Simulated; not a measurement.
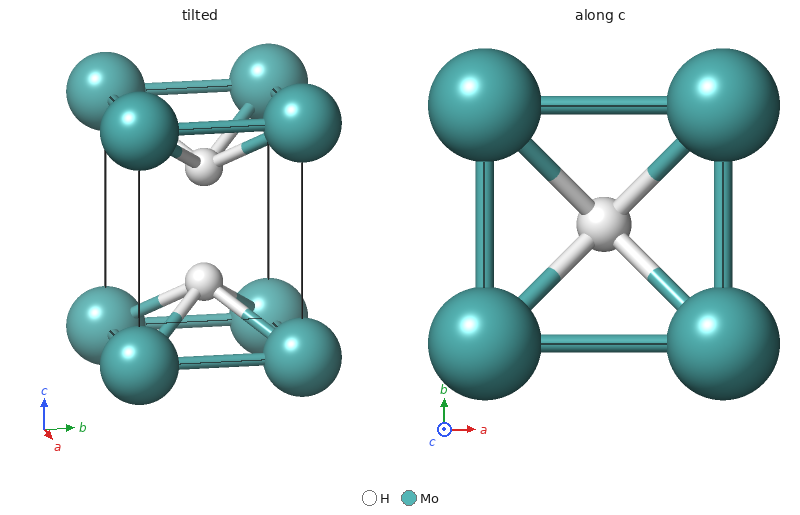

Shown here is a ball-and-stick view of the crystal, taken slightly off an axis and along the c axis. The conventional unit cell is drawn as a box. Cell: a = 2.60 Å, b = 2.60 Å, c = 3.78 Å, α = 90.00°, β = 90.00°, γ = 90.00°.

The structure comes from a structure type filled with these elements by a generator (whether the compound takes this form wasn't checked). Earlier steps of the study may have refined or changed the cell and positions. It went into a calculation with the program.

Question: Summary of the structure:

Answer: The formula is MoH2. Its lattice is primitive tetragonal, its space group P4/mmm (No. 123). One cell contains 1 Mo, 2 H, 3 atoms in all. About every H there are four Mo at about 2.1 Å. The Mo atoms are each bonded to eight H and four Mo (about 2.1 Å to H, 2.6 Å to Mo). The contacts within bonding distance build MoH2 layers parallel to (001).

Computed with DFT PBE, scalar-relativistic, plane waves, PAW. Settings: a cutoff energy of 420 eV, an 18×18×12 grid in reciprocal space, Gaussian smearing of 0.1 eV, no spin polarisation.

Question: How large a gap does the method give, if there is one?

Answer: No gap: in this calculation bands cross the Fermi level.

Question: What net charge does each kind of atom have (Bader)?

Answer: Mo +0.64 e; H -0.32 e.

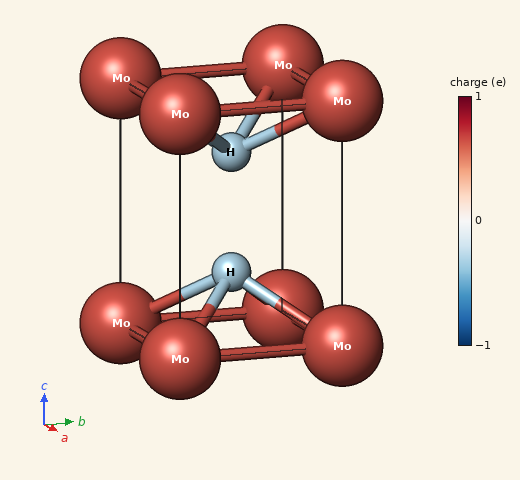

The atoms coloured by those charges. The run's cell of 3 atoms is drawn.

Question: Is this an equilibrium geometry for the method given?

Answer: Yes. All forces vanish to within 0.01 eV/Å. The pressure is 0.0 GPa, close to zero.

The PBE single point behind this (3 atoms in its input) took 22 s (wall time) on one thread of Intel Xeon 6975P-C (Granite Rapids), with a peak memory of 0.47 GiB. The command was `dft run input.yaml --threads 1 --pin off --max-ram 2560MiB --backend cpu --events-out ev --progress --plain --runs-dir out`. The host was shared, and the program was a development build.
